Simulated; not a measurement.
System: MgO, space group Pm-3m, 2 atoms in the cell.

```cif
data_structure
_symmetry_space_group_name_H-M 'Pm-3m'
_symmetry_Int_Tables_number 221
_cell_length_a 2.4926
_cell_length_b 2.4926
_cell_length_c 2.4926
_cell_angle_alpha 90.000
_cell_angle_beta 90.000
_cell_angle_gamma 90.000
_cell_volume 15.49
loop_
_atom_site_label
_atom_site_type_symbol
_atom_site_symmetry_multiplicity
_atom_site_Wyckoff_symbol
_atom_site_fract_x
_atom_site_fract_y
_atom_site_fract_z
_atom_site_occupancy
Mg1 Mg 1 a 0.00000 0.00000 0.00000 1
O1 O 1 b 0.50000 0.50000 0.50000 1
```

Level of theory: DFT PBE, scalar-relativistic, plane waves, PAW, no spin polarisation, 12×12×12 k mesh.

What does the optical spectrum look like?

The smallest direct gap is 5.43 eV; Im ε reaches a twentieth of its peak at about 5.8 eV. The most prominent peaks of Im ε lie at 9.3 eV (3), 12.1 eV (10) and 12.9 eV (8.6). All three diagonal components agree, so the response is isotropic. It doesn't absorb visible light: direct transitions start above 3.2 eV, in the ultraviolet.

Independent particles: no excitons or local fields.

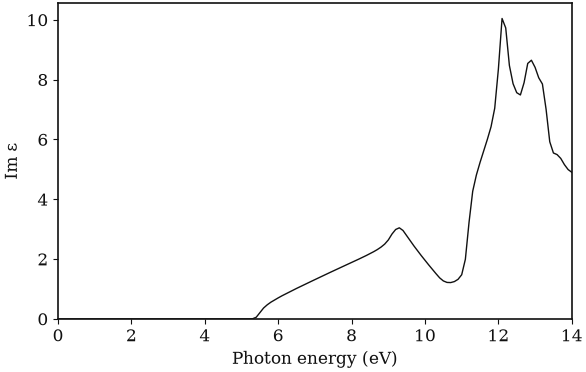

Imaginary part of the dielectric function from interband transitions, 16×16×16 mesh, 0.1 eV broadening.

The PBE single point behind this (2 atoms in its input) took 21 s of wall time on one thread of AMD EPYC 7R43 (Zen 3), with a peak memory of 0.68 GiB. Command: `dft run input.yaml --threads 1 --pin off --max-ram 2560MiB --backend cpu --events-out ev --progress --plain --runs-dir out`. The host was shared with other jobs. The program was a development build.
